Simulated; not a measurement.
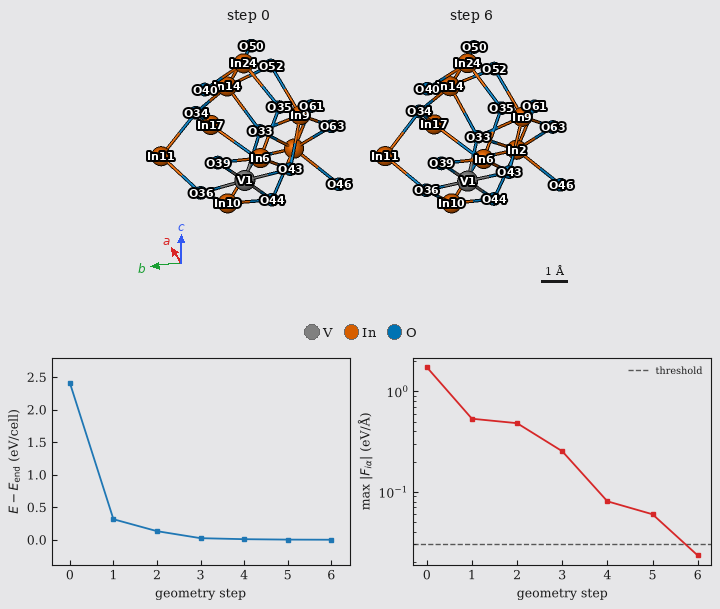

First and last geometry of a relaxation of a defect cell of composition VIn₃₁O₄₈ (cell charge +1), with the history of the run. A ball-and-stick model of the atoms within 4.2 Å of the atom that moves most (axes of the cell of the calculation (origin shifted)), seen from a free direction.

Method: DFT, PBEsol, PAW, plane waves. Set-up: plane-wave cutoff 420 eV; k-point mesh 1 × 1 × 1; mesh shifted by (0.25, 0.25, 0.25); collinear spin; atoms relaxed in a fixed cell; force threshold 0.03 eV/Å; at most 80 steps.

**Read the history and describe the run.**

It converged. Over 6 geometry steps the energy falls by 2.411 eV per cell of the calculation. The largest force component goes from 1.7 to 0.023 eV/Å. The largest move is that of an O atom, 0.34 Å along [−1 2 −1]. Largest moves by element: O 0.34 Å, In 0.09 Å, V 0.03 Å. The lattice vectors keep their values. Some distances before and after: O–V 2.167 → 1.893 Å, O–V 2.225 → 2.017 Å, O–V 2.202 → 2.017 Å, O–V 2.182 → 2.018 Å. Bond angles that change, for instance: V–O–In 123.4° → 136.6°, In–O–In 125.8° → 115.5°, O–In–O 78.9° → 69.6°. The run took 15 s on 1 × NVIDIA GB200 with 8 threads of Arm Neoverse-V2, peak memory 2.1 GiB.

```tsv
step	E − E(0), meV/atom	largest force component, eV/Å
0	0.00	1.7412
1	-26.20	0.5342
2	-28.49	0.4823
3	-29.84	0.2536
4	-30.04	0.0805
5	-30.12	0.0598
6	-30.14	0.0233
```

Limits of the set-up: the cell is charged, on a uniform background, and energies carry no finite-size correction.
